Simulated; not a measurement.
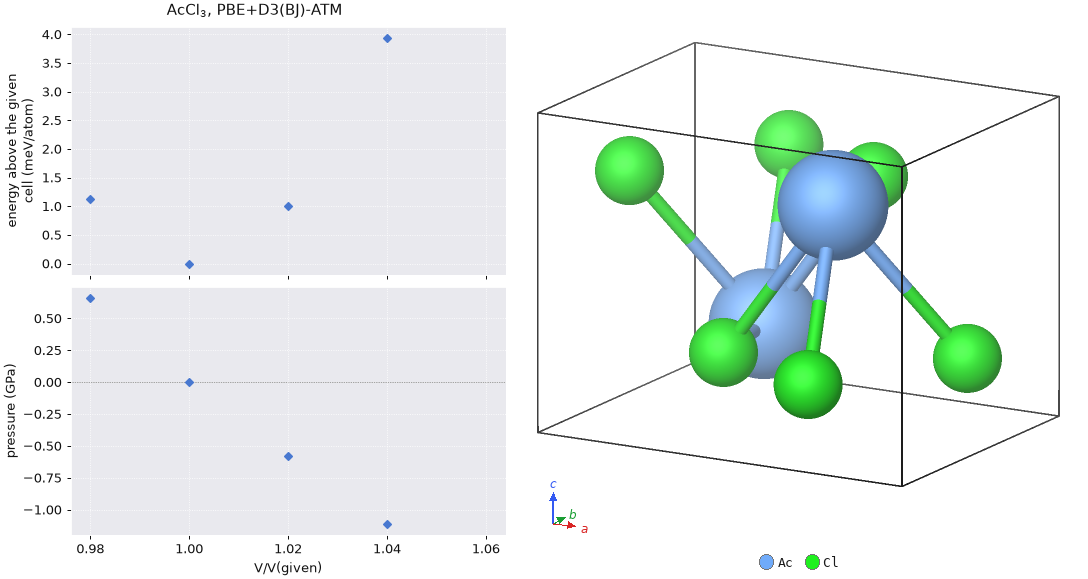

Plotted: energy above the given cell and pressure against V/V(given) for AcCl₃, space group P6_3/m (No. 176) (cell built by us, not taken from a database). The conventional cell is drawn beside the plot.

Starting cell:
```
CELL_PARAMETERS angstrom
7.51763 0.00000 0.00000
-3.75881 6.51046 0.00000
0.00000 0.00000 4.53779
ATOMIC_POSITIONS crystal
Ac 0.33333 0.66667 0.25000
Ac 0.66667 0.33333 0.75000
Cl 0.38217 0.29539 0.25000
Cl 0.70461 0.08679 0.25000
Cl 0.91321 0.61783 0.25000
Cl 0.61783 0.70461 0.75000
Cl 0.29539 0.91321 0.75000
Cl 0.08679 0.38217 0.75000
```

Calculation: plane-wave density functional theory, PAW datasets, Gaussian smearing 0.05 eV: equation of state, the given zero-pressure cell scaled in volume with shape and atoms relaxed (as far as symmetry leaves them free). Level: PBE with D3(BJ)-ATM, no spin polarisation. The state reached is without moments.

exact exchange fraction 0; fraction rule fixed; exchange screening 0 1/Å; wave cutoff 600 eV; k mesh 4×4×6.

V(given) is 27.76 Å³/atom.

The point at V/V(given) 1.06 is left out of the plot. What does the calculation give there?

```json
{"V/V(given)": "1.06", "energy above the given cell (meV/atom)": "8.60", "pressure (GPa)": "-1.58"}
```

Note: no spin-orbit coupling, which matters for these elements.

Timing: 5 of the runs behind this (inputs of 8 atoms) took 27 to 33 s of wall time each (median 29 s), on 8 threads of Arm Neoverse N1. Launch command: `dft run input.yaml --threads 8 --pin off --max-ram 12288MiB --backend cpu --events-out ev --progress --plain --runs-dir out`. The hosts were shared with other jobs. The program was a development build.
